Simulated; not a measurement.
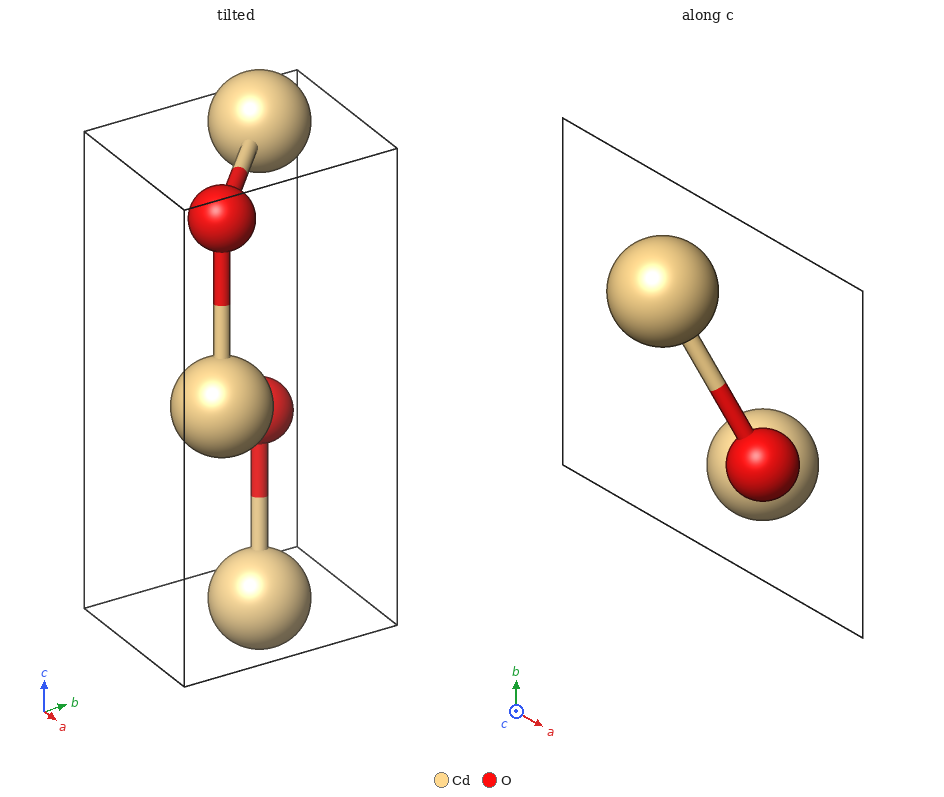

A ball-and-stick picture of a crystal structure, seen slightly off an axis and along the c axis. Lines trace the edges of the conventional unit cell.

CdO, wurtzite, space group P6_3mc (No. 186), a = 3.650 Å, b = 3.650 Å, c = 5.635 Å, α = 90.00°, β = 90.00°, γ = 120.00°. Provenance: a structure type filled with these elements by a generator (whether the compound takes this form wasn't checked). Earlier steps of the study may have refined or changed the cell and positions. A calculation with the program used it as input.

This one geometry was computed with an electronic-structure code (DFT, plane waves, PAW) at three levels of theory: r2SCAN, PBE0 and HSE06. It was relaxed beforehand with r2SCAN.

> How does the band gap change with the level of theory?

r2SCAN: a gap of 0.18 eV, direct; HSE06: a gap of 1.12 eV, direct; PBE0: a gap of 1.76 eV, direct.

> Collect the results in a table.

| level | cutoff (eV) | k-mesh of the run's cell | gap (eV) | pressure (GPa) |
| --- | --- | --- | --- | --- |
| r2SCAN | 500 | 12×12×4 | 0.18 | 0.0 |
| PBE0 | 420 | 6×6×4 | 1.76 | 0.0 |
| HSE06 | 420 | 6×6×4 | 1.12 | 0.2 |

Gaps are taken on the k-mesh, the band path or extra points of each run.

Wall time of the runs with 4 atoms in the input: r2SCAN single point, 23 s; HSE06 single point, 2.8 min; PBE0 single point, 2.9 min. They ran on 2 threads of Arm Neoverse N1. The times give a sense of scale, and aren't a controlled comparison. The hosts were shared, and the program was a development build.
